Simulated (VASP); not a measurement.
```xyz
4
Lattice="2.7481 2.7481 0.0000 -2.7481 2.7481 0.0000 0.0000 0.0000 5.8091" Properties=species:S:1:pos:R:3 pbc="T T T"
Ga    0.0000    0.0000    0.0000
Ga    0.0000    2.7481    2.9045
As    1.3740    1.3740    1.4523
As   -1.3740    1.3740    4.3568
```

Space group I-4m2; started from the zincblende prototype, which need not be the ambient phase; changed on purpose from its base cell (epitaxial xy strain -3.0%); computed pressure about 3 GPa in this cell.

All numbers below come from VASP 6.6.1, DFT, r2SCAN, plane waves, PAW.

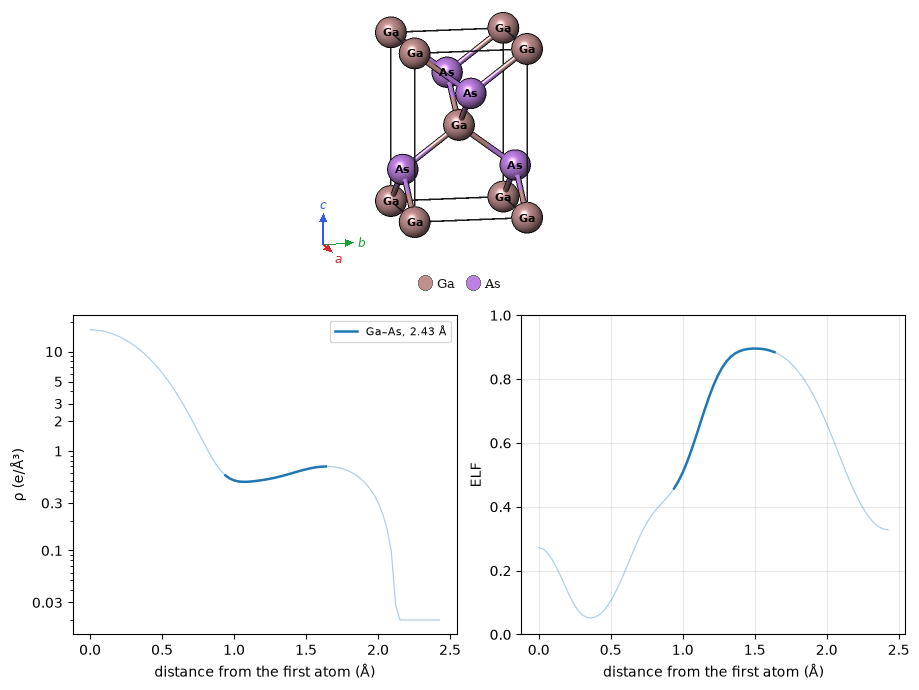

GaAs. Valence charge density (pseudo) and electron localisation function along straight lines between neighbouring atoms. Thin, pale parts lie inside the atomic spheres. The structure is drawn too.

The density is the valence pseudo-density of a PAW calculation; it isn't the true density close to the nuclei.

Question: What can be read from the curves?

Answer: Ga–As (2.43 Å): ρ at the midpoint is about 0.51 e/Å³; the ELF is about 0.80 at the midpoint.

The r2SCAN single point behind this (2 atoms in its input) took 2.9 min on one MPI rank of Intel Xeon Platinum 8488C. Command: `mpirun -np 1 vasp_std`. The host was shared with other jobs.
